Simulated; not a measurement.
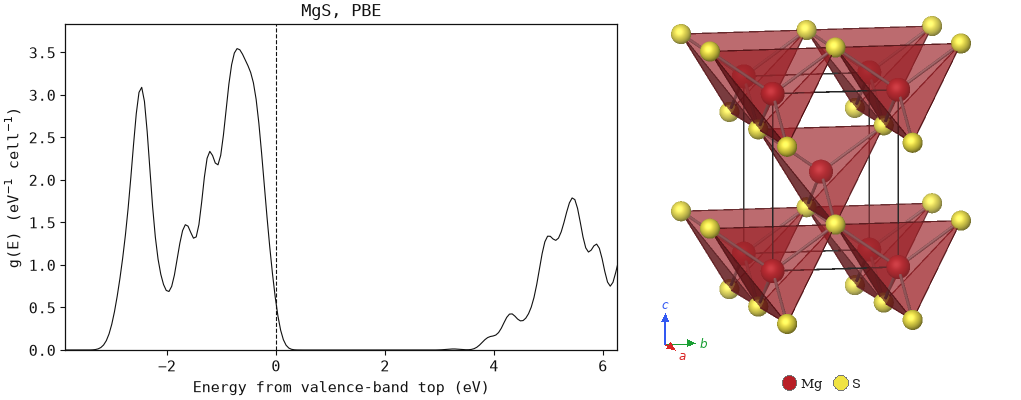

Density of states of MgS, space group I-4m2, 2 atoms in the cell, zincblende type, biaxial (xy) strain +1.8%, beside the structure. Method: DFT, PBE, plane waves, PAW, no spin polarisation, 8×8×8 k mesh, Fermi-Dirac smearing of 0.02 eV. Energies are counted from the top of the valence band. The curve is built from the levels of the k mesh with Gaussians 0.3 eV wide, which also blur the band edges.

There is a gap; over the k points computed it is 3.26 eV (direct among those points). The upper group of valence states starts about 3.0 eV under the valence-band top, with a gap beneath it; it holds about 6 electrons a cell.

The PBE single point behind this (2 atoms in its input) needed 0.98 s of wall time on 4 threads (processor not recorded). The program was a development build.
